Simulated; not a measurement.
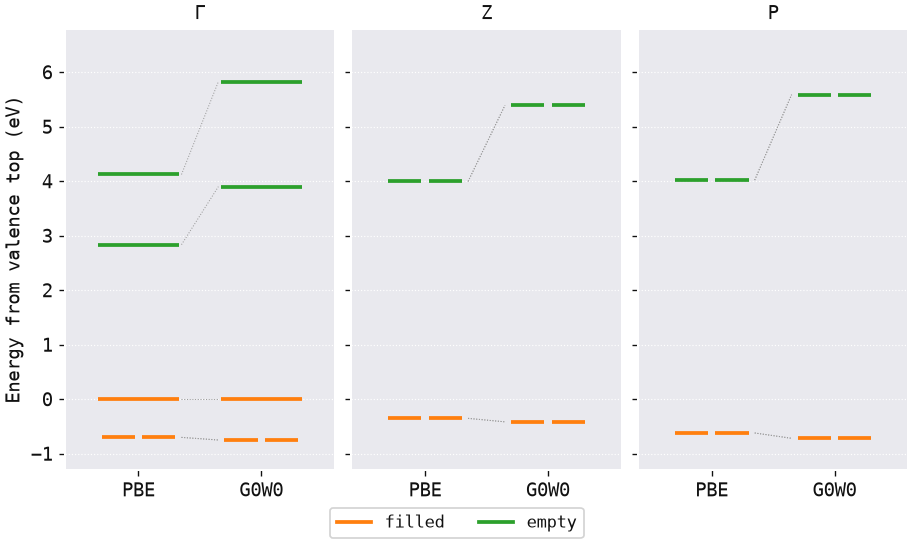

Levels at Γ, Z and P in PBE and in G0W0, each set counted from its own valence top. Degenerate partners of corrected states are drawn at the same energy. In reduced coordinates of the cell that was run, Z is (0.5, 0.5, −0.5) and P is (0.25, 0.25, 0.25).

System: CaGeN$_{2}$, space group I-42d, 8 atoms in the primitive cell, relaxed with r2SCAN; a = 5.419 Å, c = 7.157 Å (tetragonal axes). Starting point: PBE, built-in PAW set, no spin polarisation, no spin-orbit coupling, 4×4×4 k mesh, 420 eV cutoff, fixed occupations. Many-body step: G0W0 with empty bands 313, screening cutoff 120 eV and frequency treatment contour deformation.

Question: What does G0W0 do to the gap?

Answer: Over the k points that were corrected, the smallest gap goes from 2.83 eV in PBE (direct at Γ) to 3.90 eV in G0W0 (direct at Γ), a change of +1.07 eV (+38 %).

Question: Is the correction a rigid shift of the empty levels?

Answer: Counted from the valence top, the lowest empty level moves by +1.07 eV at Γ, +1.40 eV at Z and +1.57 eV at P; over the 11 points that were corrected the shifts run from +1.07 to +1.66 eV: a spread of 0.59 eV on a mean of 1.45 eV, so one scissor shift doesn't describe this level. Only two empty levels a point were corrected, so a higher one could drop under them. The top filled level also moves against the valence top, by −0.14 eV at X.

Question: What are the quasiparticle weights at the band edges?

Answer: The quasiparticle weight (renormalisation factor) lies between 0.76 and 0.81 for the top filled and first empty levels.

| k point | PBE direct gap (eV) | G0W0 direct gap (eV) |
| --- | --- | --- |
| Γ | 2.83 | 3.90 |
| Z | 4.35 | 5.81 |
| P | 4.64 | 6.30 |

The k mesh is thin for GW. The cell was built by a generator and needn't be a form met in nature. Bands, cutoffs and mesh are finite, so these values aren't at the basis limit.
